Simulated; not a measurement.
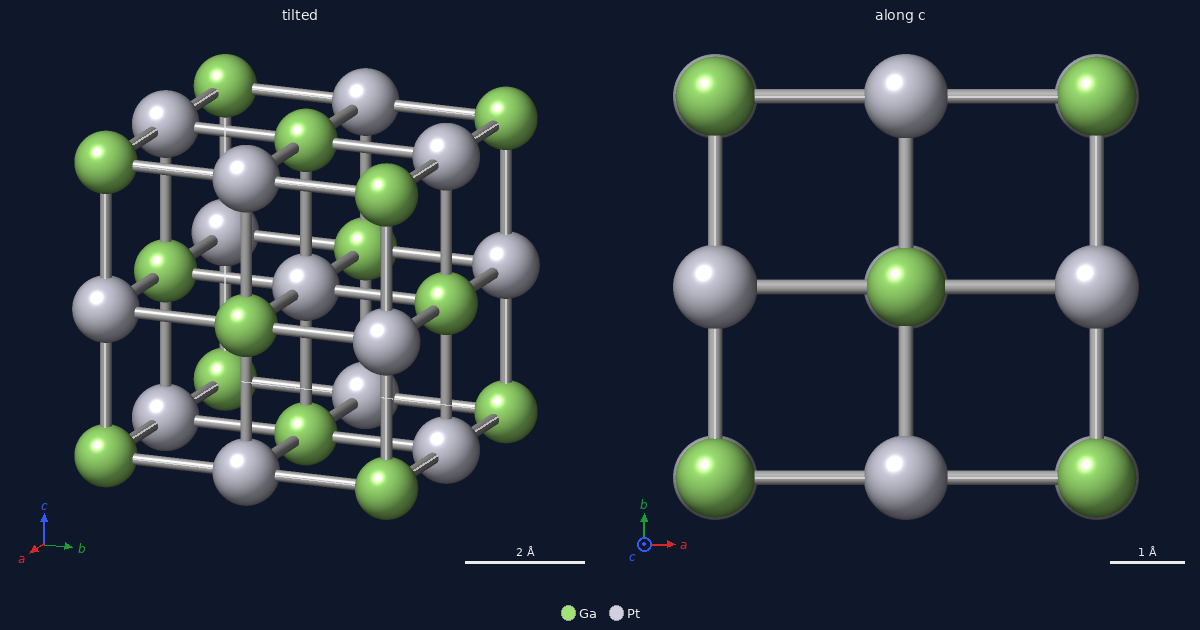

This ball-and-stick model is shown slightly off an axis and along the c axis. The conventional unit cell is drawn as a box. Cell: a = 5.17 Å, b = 5.17 Å, c = 5.17 Å, α = 90.00°, β = 90.00°, γ = 90.00°.

The cell started as a structure type filled with these elements by a generator (whether the compound takes this form wasn't checked). Earlier steps of the study, as a rule a relaxation of our own, may have changed the cell and positions, so they can lie some per cent off the listed ones. The program was used for an electronic-structure calculation on it.

Describe the crystal.

The structure is one of GaPt. It is face-centred cubic, space group Fm-3m (No. 225). It belongs to the family called rock salt (NaCl type). One cell contains 4 Ga, 4 Pt, 8 atoms in all. The Ga atoms are each bonded to six Pt in an octahedral arrangement at about 2.6 Å. Around each Pt lie six Ga in an octahedral arrangement at about 2.6 Å. The bonds build a three-dimensional framework.

Computational set-up: DFT PBE, scalar-relativistic, plane waves, PAW, a kinetic-energy cutoff of 420 eV, k-points about 0.12 Å⁻¹ apart, Gaussian smearing of 0.1 eV, no spin polarisation.

Is the electronic structure metallic or gapped?

A metal: bands cross the Fermi level.

What net charge does each kind of atom have (Bader)?

Ga +0.75 e; Pt -0.75 e.

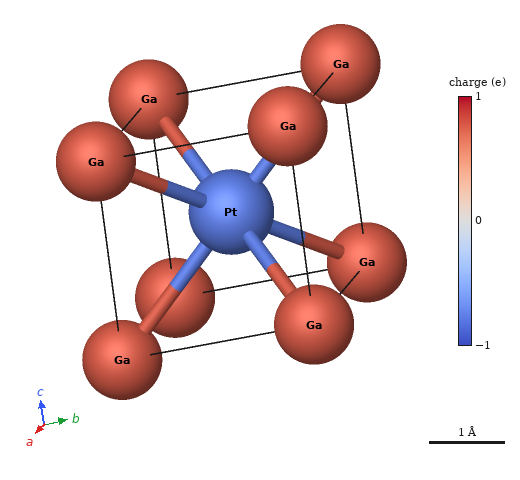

The atoms coloured by those charges. The run's cell of 2 atoms is drawn, so axes and origin can differ from the first picture.

Are forces and stress small enough to call this relaxed?

Yes. All forces vanish to within 0.01 eV/Å. The pressure is 0.0 GPa, close to zero.

Cost: the PBE single point behind this (2 atoms in its input) took 64 s on one thread of Intel Xeon at 2.5 GHz (Skylake/Cascade Lake), with a peak memory of 0.46 GiB. Launch command: `dft run input.yaml --threads 1 --pin off --max-ram 2560MiB --backend cpu --events-out ev --progress --plain --runs-dir out`. The host was shared, and the program was a development build.
